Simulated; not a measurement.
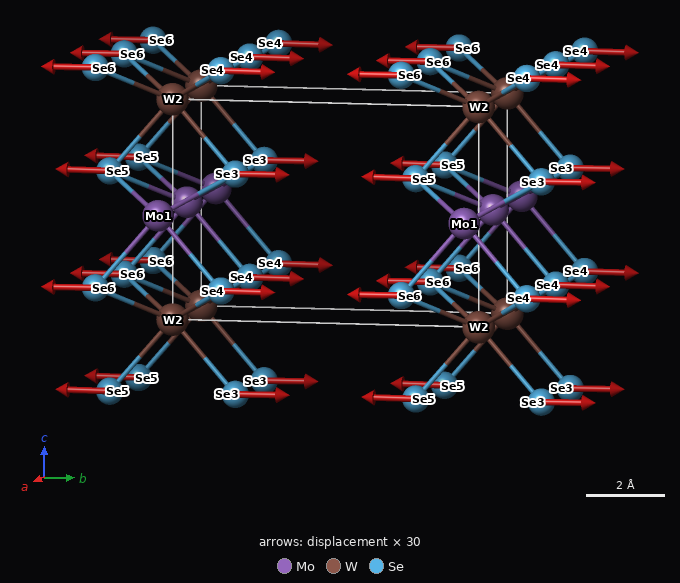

A relaxation of solid MoWSe4 (a generated structure, set up in Pmm2). The starting structure is drawn; red arrows show the displacements (the part carried along by the change of the cell is left out), 30 times their true length.

A ball-and-stick model of the cell of the calculation, seen slightly off an axis.

Computed with an electronic-structure code, DFT PBE, scalar-relativistic, plane waves, PAW.

The input:
```yaml
crystal:
  lattice:
    - [3.2877165547, 0.0, 0.0]
    - [0.0, 8.0726463677, 0.0]
    - [0.0, 0.0, 5.6957886927]
  atoms:
    - { symbol: Mo, position: [0.5, 0.0, 0.500901] }
    - { symbol: W, position: [0.0, 0.0, 0.999011] }
    - { symbol: Se, position: [0.0, 0.205185, 0.666599] }
    - { symbol: Se, position: [0.5, 0.205037, 0.166778] }
    - { symbol: Se, position: [0.0, 0.794815, 0.666599] }
    - { symbol: Se, position: [0.5, 0.794963, 0.166778] }
basis:
  ecutwfc: 420
kpoints:
  mp_grid: { grid: [8, 4, 6] }
hamiltonian:
  xc: pbe
scf:
  occupations: { method: gaussian, width: 0.02 }
output:
  forces: true
  stress: true
  eigenvalues: true
  write_density: true
  write_potential: true
  elf: true
  volumetric_format: npy
relax:
  adjacent_minimum: "off"
  f_tol: 0.01
  max_steps: 30
  cell: { stress_tol: 0.1, fix: [volume] }
```

Command:
```bash
dft run input.yaml --threads 4 --pin off --max-ram 8192MiB --backend cpu --events-out ev --progress --plain --runs-dir out
```

Which element moves most?

Selenium: up to 0.048 Å, against 0.000 Å for tungsten.

Describe the change and its energy.

The largest moves relative to the cell, 0.048 Å, are those of Se3, Se4, Se5 and Se6. Se5 goes along −b. W and Mo stay in place. The drawn cell changes at constant volume: a 3.288 → 3.319 Å (+0.9 %), b 8.073 → 7.923 Å (−1.8 %), c 5.696 → 5.749 Å (+0.9 %). Near-neighbour distances that change, for instance: Mo1–Se4 2.522 → 2.547 Å, Mo1–Se3 2.517 → 2.542 Å, W2–Se4 2.521 → 2.546 Å, W2–Se3 2.516 → 2.540 Å. The space group stays Pmm2 (No. 25). The energy falls by 7.5 meV per atom in 3 accepted moves (4 points after the start). The largest force component goes from 0.51 to 0.0064 eV/Å. The pressure goes from 3.24 to 0.15 GPa. The SCF was repeated once at an unchanged geometry on a basis and grid sized afresh for the cell, which shifted the energy by less than 0.05 meV per atom at most.

Limits of the set-up: without a dispersion correction the spacing of layers or molecules that only dispersion holds together is unreliable.

The PBE fixed-volume relaxation behind this (6 atoms in its input) took 42 s of wall time on 4 threads of Intel Xeon 6975P-C (Granite Rapids), with a peak memory of 0.79 GiB. The host was shared, and the program was a development build.
